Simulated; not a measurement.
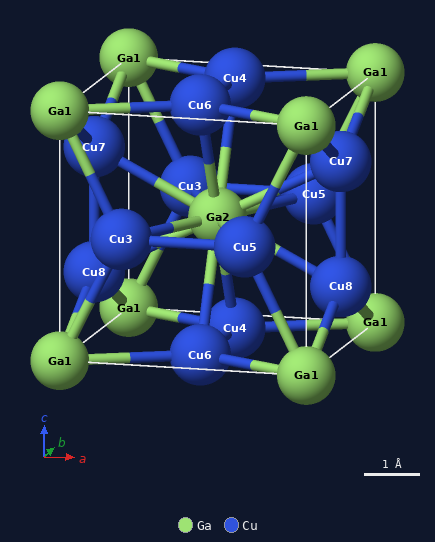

Fig. 1: The input geometry (ball-and-stick view of the cell of the calculation, seen slightly off an axis; atoms are numbered from 1 in the order of the input). An atom can appear more than once, as a periodic image. Near neighbours in the periodic cell (some may lie outside the picture): Ga has 12 Cu at 2.62 Å; Cu has 2 Cu at 2.35 Å and 4 Ga at 2.62 Å.

**Geometry relaxation of GaCu$_{3}$**

GaCu$_{3}$ (8 atoms in the cell), computed with DFT PBE, scalar-relativistic, plane waves, PAW, no spin polarisation.

The structure was made by a generator, so it may or may not be a known phase. Figures and captions count atoms from 1; the log counts them from 0 in places.

## Log
```
Engine: dft, x86_64-unknown-linux-gnu
Pseudopotentials: kind: paw
Pseudopotential: Ga, paw, valence charge 13, recommended cutoff 420 eV (normal), Ga.paw
Pseudopotential: Cu, paw, valence charge 19, recommended cutoff 420 eV (normal), Cu.paw
Functional definition: PBE
  parameter kappa = 0.804
  parameter beta = 0.06672455060314922
  exchange = pbe_x(kappa = kappa, mu = beta*pi^2/3)
  correlation = pbe_c(beta = beta)
Crystal: 8 atoms, lattice volume = 103.187 Å³
Basis set: ecut = 420 eV, 2007 PW (Γ), exchange–correlation on 64×64×64 points (8 copies of the dense FFT grid, shifted against one another)
Bands: 84, of which v1, the nominal top of the filled ones, is band 70 counted from 1 (69 counted from 0)
Symmetry: 48 space group operations
Space group: Pm-3n (ITA 223), of the structure as read, at distance tolerance 4.7e-5 Å
k-points: 35 of 512
Non-local potential: Ga, projectors of the file, l = 0: 2, l = 1: 2, l = 2: 3, l = 3: 1
Non-local potential: Cu, projectors of the file, l = 0: 3, l = 1: 2, l = 2: 3, l = 3: 1
PAW form: soft (Blöchl's): semilocal exchange-correlation on the pseudo side does not see the compensation charge
PAW one-centre angular grid: Ga, 590 points (default); XC on 64 Gauss nodes
PAW one-centre angular grid: Cu, 590 points (default); XC on 64 Gauss nodes
Initial density: superposition of atomic densities (neutral atoms: chi_scale 0, normalization atom), corrected by the library's trained network
Initial wavefunctions: pseudopotential atomic-orbital guess
Functional: x = pbe(κ = 0.804, μ = 0.2195149727645171), c = pbe(β = 0.06672455060314922)
SCF iter   1: F=—  HF=-47317.513191 eV  |F-HF|=—  |Δ(HF+E_count)|=         —  Δρ=1.62e-3  dr2=1.23e-3  ethr=1.77e-3  ⟨swp⟩=5.2  Hψ=9194  notcnv=0  defer=77
preconditioner: auto → Kerker (q_TF=auto, 2.871 Å⁻¹)  [metal: Δε(μ)=0.025 eV  Ē_g=11.758 eV  σ=0.100 eV  W_gap=0.14  n_scr=32 (ndim 8)  ℏωp=35.1 eV  f_vac=0.000  D(μ)=2.22/eV (n_scr^D=18)]
SCF iter   2: F=—  HF=-47317.513699 eV  |F-HF|=—  |Δ(HF+E_count)|=   5.08e-4  Δρ=8.33e-4  dr2=3.26e-4  ethr=8.81e-7  ⟨swp⟩=2.4  Hψ=5873  notcnv=0  defer=79
SCF iter   3: F=—  HF=-47317.513738 eV  |F-HF|=—  |Δ(HF+E_count)|=   3.91e-5  Δρ=4.55e-4  dr2=1.73e-4  ethr=2.33e-7  ⟨swp⟩=2.0  Hψ=4317  notcnv=0  defer=79
SCF iter   4: F=—  HF=-47317.513702 eV  |F-HF|=—  |Δ(HF+E_count)|=   3.63e-5  Δρ=8.83e-5  dr2=1.40e-5  ethr=1.24e-7  ⟨swp⟩=2.0  Hψ=3767  notcnv=0  defer=79
SCF iter   5: F=—  HF=-47317.513578 eV  |F-HF|=—  |Δ(HF+E_count)|=   1.24e-4  Δρ=4.26e-5  dr2=3.29e-6  ethr=9.98e-9  ⟨swp⟩=2.1  Hψ=3921  notcnv=0  defer=79
SCF iter   6: F=—  HF=-47317.513577 eV  |F-HF|=—  |Δ(HF+E_count)|=   1.08e-6  Δρ=1.72e-5  dr2=1.54e-7  ethr=2.35e-9  ⟨swp⟩=2.0  Hψ=4288  notcnv=0  defer=79
SCF iter   7: F=—  HF=-47317.513577 eV  |F-HF|=—  |Δ(HF+E_count)|=   8.30e-8  Δρ=7.81e-6  dr2=5.11e-8  ethr=7.14e-11  ⟨swp⟩=12.2  Hψ=24506  notcnv=0
SCF iter   8: F=-47317.513577 eV  HF=-47317.513577 eV  |F-HF|=3.04e-9  |Δ(HF+E_count)|=   2.01e-8  Δρ=3.67e-6  dr2=7.17e-9  ethr=3.65e-11  ⟨swp⟩=7.6  Hψ=17548  notcnv=0
SCF 1 converged in 8 iterations: F = -47317.513577 eV  dr2 = 7.17e-9
  greatest PAW one-centre occupation: 1.000 electrons in one spin orbital (limit 2), on the Cu atom at site 5 (counted from 0), in its partial waves of l = 0
relax step   1: F+E_penalty+E_count = -47317.51357667 eV  Δ(F+E_penalty+E_count) = +0.000e0 eV  max|allowed force component| = 6.794e-18 eV/Å  Δτ_max = 0.0000 Å  P = +0.035 GPa  Ω = 103.187 Å³  (8 SCF iters, dr2 threshold 1.00e-7 eV, accepted)
Initial density: handed on by an earlier stage of this run
Initial wavefunctions: pseudopotential atomic-orbital guess (no wavefunctions were taken with the density)
iter 1 solved again at ethr=2.61e-9 eV; its pass at ethr=3.10e-3 eV (dr2=3.66e-6 eV) is discarded
SCF iter   1: F=—  HF=-47317.513700 eV  |F-HF|=—  |Δ(HF+E_count)|=         —  Δρ=3.29e-6  dr2=5.14e-9  ethr=2.61e-9  ⟨swp⟩=4.1  Hψ=20021  notcnv=0
preconditioner: auto → Kerker (q_TF=auto, 2.871 Å⁻¹)  [metal: Δε(μ)=0.026 eV  Ē_g=11.761 eV  σ=0.100 eV  W_gap=0.14  n_scr=32 (ndim 8)  ℏωp=35.1 eV  f_vac=0.000  D(μ)=2.22/eV (n_scr^D=18)]
SCF iter   2: F=—  HF=-47317.513577 eV  |F-HF|=—  |Δ(HF+E_count)|=   1.23e-4  Δρ=4.16e-6  dr2=1.12e-8  ethr=3.67e-12  ⟨swp⟩=2.3  Hψ=5423  notcnv=0
SCF iter   3: F=—  HF=-47317.513577 eV  |F-HF|=—  |Δ(HF+E_count)|=   1.23e-9  Δρ=9.99e-7  dr2=1.03e-9  ethr=3.67e-12  ⟨swp⟩=2.3  Hψ=4125  notcnv=0
SCF iter   4: F=—  HF=-47317.513577 eV  |F-HF|=—  |Δ(HF+E_count)|=  2.11e-10  Δρ=2.94e-7  dr2=9.34e-11  ethr=1.00e-12  ⟨swp⟩=2.0  Hψ=4248  notcnv=0
SCF iter   5: F=—  HF=-47317.513577 eV  |F-HF|=—  |Δ(HF+E_count)|=  1.46e-11  Δρ=2.11e-7  dr2=5.91e-11  ethr=1.00e-12  ⟨swp⟩=2.0  Hψ=3290  notcnv=0
SCF iter   6: F=-47317.513577 eV  HF=-47317.513577 eV  |F-HF|=1.46e-11  |Δ(HF+E_count)|=  2.91e-11  Δρ=1.15e-7  dr2=1.20e-11  ethr=1.00e-12  ⟨swp⟩=5.9  Hψ=13200  notcnv=0
SCF 2 converged in 6 iterations: F = -47317.513577 eV  dr2 = 1.20e-11
  greatest PAW one-centre occupation: 1.000 electrons in one spin orbital (limit 2), on the Cu atom at site 7 (counted from 0), in its partial waves of l = 0
relax step   2: F+E_penalty+E_count = -47317.51357667 eV  Δ(F+E_penalty+E_count) = -1.615e-9 eV  max|allowed force component| = 3.903e-18 eV/Å  Δτ_max = 0.0000 Å  P = +0.035 GPa  Ω = 103.187 Å³  stress off target by 3.55e-2 GPa  SCF on the basis re-selected at this cell (its energy is not comparable with the rows above)  (6 SCF iters)
```

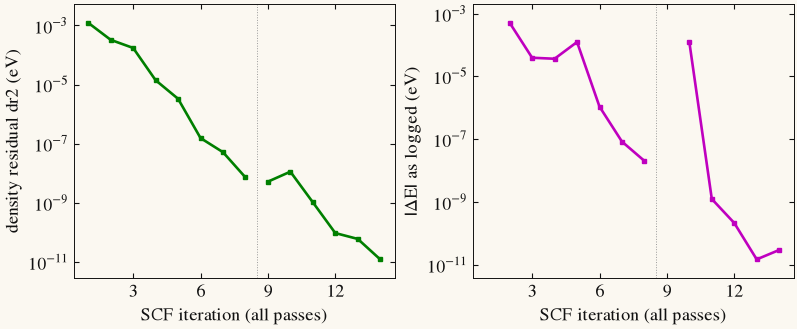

Fig. 2: Convergence of the self-consistent field: density residual dr2 and size of the energy change against the SCF iteration. The dotted lines part the SCF passes of the relaxation: geometry steps, rejected trials and re-solves on a re-selected basis. The passes take 8 and 6 iterations.

```
basis re-selected at this cell: Δ(F+E_penalty+E_count) = -1.615e-9 eV, ΔP = +0.000 GPa vs the last step (what re-selecting the basis moved, of the pressure what is left beyond the Pulay correction that the steps carried, after the strain that the cell walked since its last selection, with what the two solves' SCF thresholds leave and, on support functions, any second-order correction that the steps lacked; it is no measure of the basis error at this ecutwfc). This SCF's stress stands 3.55e-2 GPa from its target on what of the cell is left free (relax.cell.stress_tol is 5.00e-2 GPa) and its largest allowed force component is 3.90e-18 eV/Å (relax.f_tol is 1.00e-2 eV/Å): within both
SCF converged after 6 iterations
Free energy (F): -47317.513577 eV
Harris-Foulkes:  -47317.513577 eV  (|F-HF|=1.46e-11)
Internal energy: -47317.502471 eV  (E = F + TS)
E sigma→0 (E₀):  -47317.508024 eV
Entropy (-TS):   -0.011106 eV (-1.388 meV/atom)
Fermi energy:    15.219573 eV
--- Per-component energies (eV) ---
  E_band       = -2280.864454
  E_kinetic    = 2030.276220
  E_local      = -28821.064584  (includes V_loc(G=0)·N_el)
  E_nonlocal   = 3192.293618
  E_hartree    = 12834.001145
  E_xc         = -675.462220
  E_vxc        = -809.450124  (∫ρ·V_xc dr)
  E_paw        = -13958.829734  (= ΣΔE_a)
  E_vpaw       = -3540.923453  (= ΣTr[D̂ρ^β])
  E_aug_tail   = 0.001112  (compensation charges beyond the density's cutoff)
  E_ewald      = -21918.718027
  E_smearing   = -0.011106  (= −TS)
  E_closure    = 0.000000  (closes the sum)
  Σ components = -47317.513577   (vs F -47317.513577, Δ=0.00e0)
--- Forces (eV/Å), atoms counted from 1 ---
  atom   1  Ga     0.00000000     0.00000000    -0.00000000
  atom   2  Ga     0.00000000    -0.00000000     0.00000000
  atom   3  Cu     0.00000000    -0.00000000    -0.00000000
  atom   4  Cu     0.00000000     0.00000000     0.00000000
  atom   5  Cu     0.00000000     0.00000000     0.00000000
  atom   6  Cu    -0.00000000     0.00000000     0.00000000
  atom   7  Cu     0.00000000     0.00000000     0.00000000
  atom   8  Cu     0.00000000     0.00000000     0.00000000
  max |Σ_I F_I| component: 5.78e-18 eV/Å
--- Stress (GPa, compression-positive) ---
        0.035488      -0.000000       0.000000
       -0.000000       0.035488       0.000000
        0.000000       0.000000       0.035488
  P = ⅓ Tr σ = 0.0355 GPa (0.355 kbar)
--- Band table (eV; the first three rows and the last of 35) ---
  k-point 0: bands = ["-97.5487", "-97.5464", "-97.5464", "-97.5321", "-97.5321", "-97.5321", "-55.0220", "-55.0220", "-55.0149", "-54.9116", "-54.9116", "-54.9116", "-54.8948", "-54.8948", "-54.8948", "-54.8917", "-54.8917", "-54.8917", "-54.8869", "-54.8869", "-54.8869", "-54.8724", "-54.8724", "-54.8724", "0.4818", "0.4818", "0.5069", "0.5069", "0.5069", "0.5083", "0.5083", "0.5398", "0.5398", "0.5398", "4.7111", "8.4580", "10.5030", "10.5030", "10.7635", "10.7635", "10.7635", "11.0277", "11.1187", "11.1187", "11.1187", "11.4541", "11.4541", "11.4541", "11.7034", "12.0142", "12.0142", "12.0142", "12.0428", "12.0428", "12.7117", "12.7117", "12.7117", "12.9691", "12.9691", "13.0970", "13.0970", "13.0970", "13.1006", "13.1006", "13.1006", "14.3291", "14.3291", "14.3291", "14.4363", "14.5383", "14.5383", "18.8909", "18.8909", "18.8909", "18.9270", "20.0787", "20.0787", "20.8948", "20.8948", "20.8948", "22.4422", "22.4422", "22.4422", "25.3731"]
  k-point 1: bands = ["-97.5485", "-97.5465", "-97.5460", "-97.5326", "-97.5321", "-97.5321", "-55.0218", "-55.0195", "-55.0120", "-54.9114", "-54.9114", "-54.9110", "-54.8954", "-54.8953", "-54.8953", "-54.8915", "-54.8911", "-54.8911", "-54.8872", "-54.8872", "-54.8871", "-54.8780", "-54.8724", "-54.8724", "0.4831", "0.4836", "0.5074", "0.5074", "0.5076", "0.5081", "0.5083", "0.5378", "0.5378", "0.5385", "4.8189", "8.3424", "10.2438", "10.5153", "10.7781", "10.7781", "10.9070", "10.9660", "11.1378", "11.1378", "11.1807", "11.3653", "11.4406", "11.4406", "11.7199", "12.0112", "12.0744", "12.0744", "12.0758", "12.0789", "12.6939", "12.7079", "12.7079", "12.9318", "12.9455", "13.0917", "13.0917", "13.0942", "13.0942", "13.1164", "13.1218", "13.6354", "14.3363", "14.3363", "14.4575", "14.5288", "15.6805", "17.7628", "18.3725", "18.3725", "19.3833", "19.5719", "20.9740", "20.9935", "20.9935", "21.0092", "23.1523", "23.1523", "23.4152", "24.6424"]
  k-point 2: bands = ["-97.5481", "-97.5466", "-97.5446", "-97.5342", "-97.5321", "-97.5321", "-55.0214", "-55.0185", "-54.9977", "-54.9109", "-54.9109", "-54.9090", "-54.8978", "-54.8960", "-54.8960", "-54.8934", "-54.8910", "-54.8902", "-54.8902", "-54.8878", "-54.8878", "-54.8876", "-54.8725", "-54.8725", "0.4867", "0.4885", "0.5055", "0.5078", "0.5090", "0.5090", "0.5116", "0.5325", "0.5325", "0.5348", "5.1392", "7.9008", "9.9188", "10.4131", "10.8057", "10.8057", "11.0852", "11.1561", "11.1576", "11.1576", "11.2280", "11.2876", "11.4913", "11.4913", "11.7663", "11.9975", "12.1040", "12.1345", "12.1412", "12.1412", "12.6241", "12.7096", "12.7096", "12.8695", "12.8969", "13.0824", "13.0824", "13.1192", "13.1192", "13.1401", "13.1443", "13.1558", "14.3461", "14.3461", "14.4388", "14.4887", "16.8935", "17.0443", "17.4617", "17.4617", "18.6943", "19.9644", "21.2401", "21.2401", "21.3461", "22.7157", "23.4498", "24.0487", "24.0487", "24.5010"]
  k-point 34: bands = ["-97.5396", "-97.5396", "-97.5396", "-97.5396", "-97.5396", "-97.5396", "-54.9467", "-54.9467", "-54.9467", "-54.9467", "-54.9467", "-54.9467", "-54.9059", "-54.9059", "-54.8957", "-54.8957", "-54.8957", "-54.8957", "-54.8957", "-54.8957", "-54.8915", "-54.8915", "-54.8915", "-54.8915", "0.5083", "0.5083", "0.5083", "0.5083", "0.5111", "0.5111", "0.5111", "0.5111", "0.5111", "0.5111", "7.9954", "7.9954", "10.1350", "10.1350", "10.1350", "10.1350", "10.1350", "10.1350", "11.7076", "11.7076", "11.7076", "11.7076", "11.7076", "11.7076", "12.0073", "12.0073", "12.0073", "12.0073", "12.0073", "12.0073", "12.1767", "12.1767", "12.1767", "12.1767", "12.7791", "12.7791", "12.7791", "12.7791", "12.7791", "12.7791", "13.4151", "13.4151", "13.4151", "13.4151", "13.4151", "13.4151", "13.5110", "13.5110", "24.1410", "24.1410", "24.1410", "24.1410", "24.1410", "24.1410", "24.5853", "24.5853", "25.1696", "25.1696", "25.1696", "25.1696"]
--- Relaxed structure (1 steps of the walk, 1 accepted, 1 SCFs on fresh bases) ---
  F+E_penalty+E_count = -47317.51357667 eV   max|allowed force component| = 3.903e-18 eV/Å   (the final SCF, on the basis selected at the relaxed cell)
  cell:  # Å, volume = 103.1867 Å³
    - [4.6903780841, 0.0, 0.0]
    - [0.0, 4.6903780841, 0.0]
    - [0.0, 0.0, 4.6903780841]
  atoms:
    - { symbol: Ga, position: [0.0, 0.0, 0.0] }
    - { symbol: Ga, position: [0.5, 0.5, 0.5] }
    - { symbol: Cu, position: [0.25, 0.0, 0.5] }
    - { symbol: Cu, position: [0.5, 0.75, 0.0] }
    - { symbol: Cu, position: [0.75, 0.0, 0.5] }
    - { symbol: Cu, position: [0.5, 0.25, 0.0] }
    - { symbol: Cu, position: [0.0, 0.5, 0.75] }
    - { symbol: Cu, position: [0.0, 0.5, 0.25] }
```

## Trajectory as extended XYZ (Å, eV, eV/Å), 2 frames, from step=1 to step=2
```
8
Lattice="4.6904 0.0000 0.0000 0.0000 4.6904 0.0000 0.0000 0.0000 4.6904" Properties=species:S:1:pos:R:3:forces:R:3 step=1 energy=-47317.51358 pressure_GPa=0.04
Ga    0.0000    0.0000    0.0000    0.0000   0.0000   0.0000
Ga    2.3452    2.3452    2.3452    0.0000   0.0000   0.0000
Cu    1.1726    0.0000    2.3452    0.0000   0.0000   0.0000
Cu    2.3452    3.5178    0.0000    0.0000   0.0000   0.0000
Cu    3.5178    0.0000    2.3452    0.0000   0.0000   0.0000
Cu    2.3452    1.1726    0.0000    0.0000   0.0000   0.0000
Cu    0.0000    2.3452    3.5178    0.0000   0.0000   0.0000
Cu    0.0000    2.3452    1.1726    0.0000   0.0000   0.0000
8
Lattice="4.6904 0.0000 0.0000 0.0000 4.6904 0.0000 0.0000 0.0000 4.6904" Properties=species:S:1:pos:R:3:forces:R:3 step=2 energy=-47317.51358 pressure_GPa=0.04
Ga    0.0000    0.0000    0.0000    0.0000   0.0000   0.0000
Ga    2.3452    2.3452    2.3452    0.0000   0.0000   0.0000
Cu    1.1726    0.0000    2.3452    0.0000   0.0000   0.0000
Cu    2.3452    3.5178    0.0000    0.0000   0.0000   0.0000
Cu    3.5178    0.0000    2.3452    0.0000   0.0000   0.0000
Cu    2.3452    1.1726    0.0000    0.0000   0.0000   0.0000
Cu    0.0000    2.3452    3.5178    0.0000   0.0000   0.0000
Cu    0.0000    2.3452    1.1726    0.0000   0.0000   0.0000
```

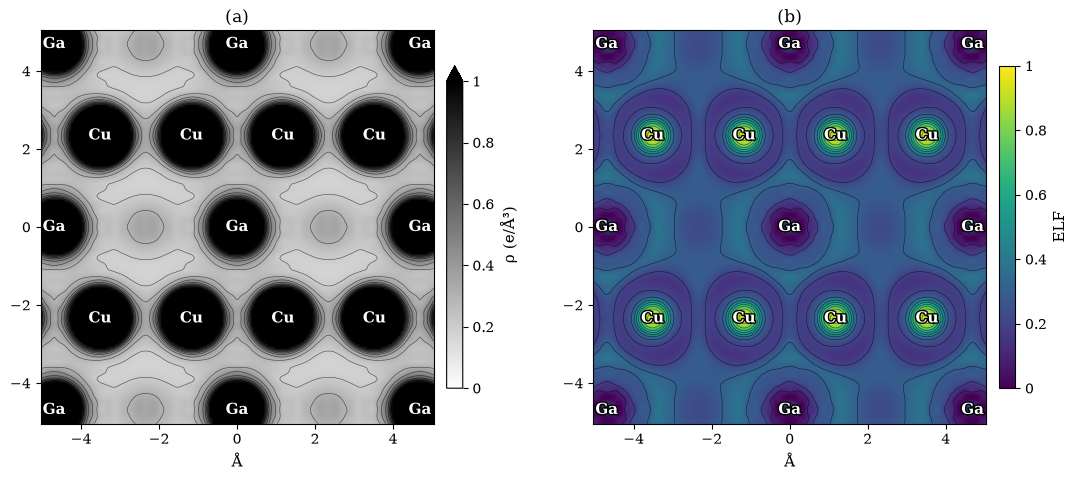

Fig. 3: (a) valence electron density; (b) electron localisation function on the (001) plane of the conventional cell. The section cuts through Ga and Cu sites. Cu–Cu (2.35 Å): ρ is about 0.34 e/Å³ halfway; the ELF is about 0.25 at the midpoint; no shared electron pair. Ga–Cu (2.62 Å): ρ at the midpoint is about 0.26 e/Å³; the ELF is about 0.30 at the midpoint (no localised pair between them). Away from the nuclei the density in this plane falls to 0.17 e/Å³ at its lowest. The strong features right at Ga and Cu lie inside the PAW spheres (semicore, d or f shells) and say nothing about bonding. In a PAW calculation such maps are meaningful between the atoms, not at the nuclei.

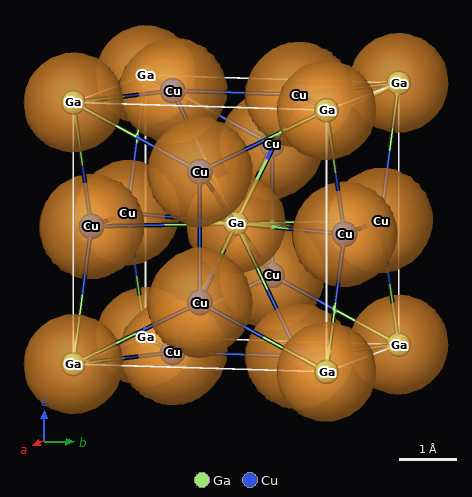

Fig. 4: Isosurface of the valence pseudo-density at 0.5 e/Å³ (orange), seen slightly off an axis. Sticks mark near contacts. The outline is the cell set on symmetry axes. At this value the density breaks into separate islands; it holds about 85 % of the electrons treated as valence (semicore included). It is pinched off along the Cu–Cu (2.35 Å) and Ga–Cu (2.62 Å) contacts. On the grid the lowest density along these lines, outside the cores, is 0.34 e/Å³ (Cu–Cu, 2.35 Å) and 0.26 e/Å³ (Ga–Cu, 2.62 Å).

The run was set up as follows.

## Input
```yaml
crystal:
  lattice:
    - [4.6903780841, 0.0, 0.0]
    - [0.0, 4.6903780841, 0.0]
    - [0.0, 0.0, 4.6903780841]
  atoms:
    - { symbol: Ga, position: [0.0, 0.0, 0.0] }
    - { symbol: Ga, position: [0.5, 0.5, 0.5] }
    - { symbol: Cu, position: [0.25, 0.0, 0.5] }
    - { symbol: Cu, position: [0.5, 0.75, 0.0] }
    - { symbol: Cu, position: [0.75, 0.0, 0.5] }
    - { symbol: Cu, position: [0.5, 0.25, 0.0] }
    - { symbol: Cu, position: [0.0, 0.5, 0.75] }
    - { symbol: Cu, position: [0.0, 0.5, 0.25] }
basis:
  ecutwfc: 420
kpoints:
  mp_grid: { grid: [8, 8, 8] }
hamiltonian:
  xc: pbe
scf:
  occupations: { method: gaussian, width: 0.1 }
output:
  forces: true
  stress: true
  eigenvalues: true
  write_density: true
  write_potential: true
  elf: true
  volumetric_format: npy
relax:
  adjacent_minimum: "off"
  f_tol: 0.01
  max_steps: 80
  cell: { stress_tol: 0.05 }
```

Command:
```bash
dft run input.yaml --threads 1 --pin off --max-ram 2560MiB --backend cpu --events-out ev --progress --plain --runs-dir out
```

## Summary

| quantity | value |
| --- | --- |
| outcome | converged |
| space group (tolerance 0.01 Å) | Pm-3n (223) |
| electrons treated | 140 |
| free energy | −47317.5136 eV |
| Fermi energy | 15.220 eV |
| gap on the k-point mesh | none (metallic) |
| pressure | 0.04 GPa |
| final volume | 103.19 Å³ |
| largest force (length of the vector) at the end | under 0.001 eV/Å |
| final cell | a = 4.690 Å, b = 4.690 Å, c = 4.690 Å, α = 90.00°, β = 90.00°, γ = 90.00° |
| hardware | 1 thread of Intel Xeon @ 2.50GHz (Skylake/Cascade Lake), 189 GiB of memory available, shared host |
| wall time | 80 s |
| peak memory | 0.57 GiB |
